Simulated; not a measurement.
Sr4Al6SO16

The calculation's input:

```
crystal:
  lattice:
    - [-4.7, 4.7, 4.7]
    - [4.7, -4.7, 4.7]
    - [4.7, 4.7, -4.7]
  atoms:
    - { symbol: Sr, position: [0.3912529766, 0.3912529766, 0.3912529766] }
    - { symbol: Sr, position: [0.0, 0.0, 0.6087470234] }
    - { symbol: Sr, position: [0.6087470234, 0.0, 0.0] }
    - { symbol: Sr, position: [0.0, 0.6087470234, 0.0] }
    - { symbol: Al, position: [0.5, 0.25, 0.75] }
    - { symbol: Al, position: [0.5, 0.75, 0.25] }
    - { symbol: Al, position: [0.75, 0.5, 0.25] }
    - { symbol: Al, position: [0.25, 0.5, 0.75] }
    - { symbol: Al, position: [0.25, 0.75, 0.5] }
    - { symbol: Al, position: [0.75, 0.25, 0.5] }
    - { symbol: S, position: [0.0, 0.0, 0.0] }
    - { symbol: O, position: [0.6033743156, 0.3046605083, 0.6033743156] }
    - { symbol: O, position: [0.7012861927, 0.0, 0.3966256844] }
    - { symbol: O, position: [0.3966256844, 0.0, 0.7012861927] }
    - { symbol: O, position: [0.2987138073, 0.6953394917, 0.2987138073] }
    - { symbol: O, position: [0.6033743156, 0.6033743156, 0.3046605083] }
    - { symbol: O, position: [0.3966256844, 0.7012861927, 0.0] }
    - { symbol: O, position: [0.7012861927, 0.3966256844, 0.0] }
    - { symbol: O, position: [0.2987138073, 0.2987138073, 0.6953394917] }
    - { symbol: O, position: [0.3046605083, 0.6033743156, 0.6033743156] }
    - { symbol: O, position: [0.0, 0.3966256844, 0.7012861927] }
    - { symbol: O, position: [0.0, 0.7012861927, 0.3966256844] }
    - { symbol: O, position: [0.6953394917, 0.2987138073, 0.2987138073] }
    - { symbol: O, position: [0.8158305202, 0.8158305202, 0.8158305202] }
    - { symbol: O, position: [0.0, 0.0, 0.1841694798] }
    - { symbol: O, position: [0.1841694798, 0.0, 0.0] }
    - { symbol: O, position: [0.0, 0.1841694798, 0.0] }
kpoints:
  mp_grid: { grid: [4, 4, 4] }
scf:
  occupations: { method: fermi_dirac, width: 0.02 }
hamiltonian:
  xc: pbe
  pseudopotentials: { kind: paw_fr }
output:
  forces: true
  stress: true
  populations: true
  efg:
    quadrupole_moments_barn: { Sr: 0.305, Al: 0.1466, S: -0.0694, O: -0.02558 }
    contact_densities: true
  write_density: true
  write_potential: true
  elf: true
  volumetric_format: npy
magnetization:
  noncollinear: true
  spin_orbit: true
```

Launched as:

```sh
dft run input.yaml --threads 1 --pin off --max-ram 3072MiB --backend cpu --events-out ev --progress --plain --runs-dir out
```

Below, planes, directions and counts refer to the conventional cell (a = 9.40 Å, b = 9.40 Å, c = 9.40 Å, α = 90.00°, β = 90.00°, γ = 90.00°).

Space group I-43m.

Computed with DFT, PBE, plane-wave PAW, default files, with spin-orbit coupling.

Core electrons are frozen (PAW), and the valence fields are smoothed inside the atomic spheres.

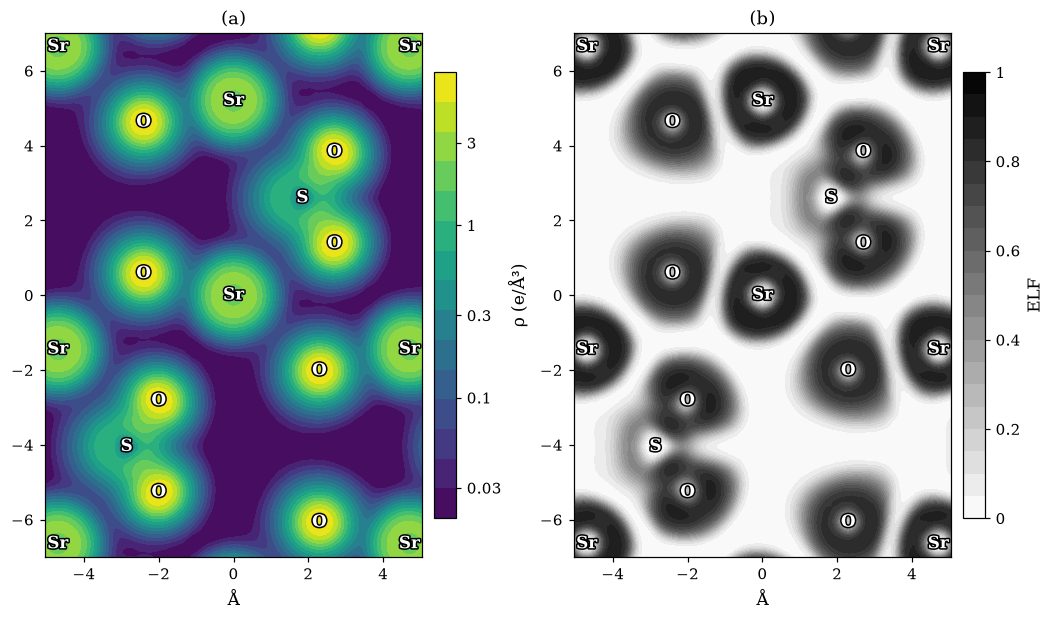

Figure 1. (a) valence electron density; (b) ELF on the (011) plane of the conventional cell.

**Describe what can be read from this map.**

The section cuts through Sr, S and O sites.
S–O (1.50 Å): ρ is about 2.1 e/Å³ halfway; the ELF peaks at about 0.80 between the atoms; a polar covalent bond.
Sr–O (2.47 Å): ρ at the midpoint is about 0.28 e/Å³; the ELF is about 0.10 at the midpoint: a largely ionic contact.
Between the atoms the lowest density in this plane is 0.005 e/Å³.
The features right at Sr lie inside the PAW spheres, where the map follows smoothed inner orbitals and isn't to be read closely.

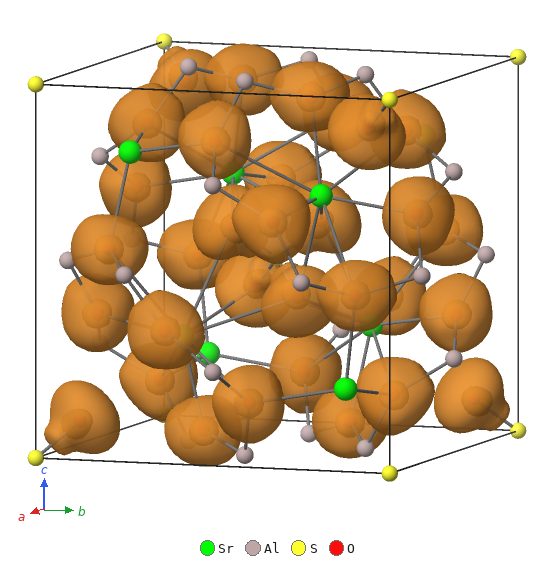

Figure 2. Isosurface of the electron localisation function at 0.7 (orange), seen slightly off an axis. Only the valence region is drawn (cores and ρ < 0.01 e/Å³ removed). Sticks mark near contacts.

**Where are the electrons localised?**

At this value the surface marks out 32 regions on O in which the atom's valence shell and bonds are merged, counted in one cell of 54 atoms. Any copies at cell faces, edges or corners count once. Along the contacts the grid gives the following. Al–O (1.76 Å): the ELF peaks at about 0.85 in the valence shell of O, 0.7 Å from its nucleus, and is about 0.80 at the midpoint.

**Metal or insulator at this level of theory?**

It is gapped, with a Kohn–Sham gap of 4.4 eV at the computed k-points (the band edges may lie off the mesh, which would make the gap smaller).

Cost: the run behind this (27 atoms in its input) took 4.6 min on one thread of Intel Xeon 6975P-C (Granite Rapids). The host was shared with other jobs. The program was a development build.
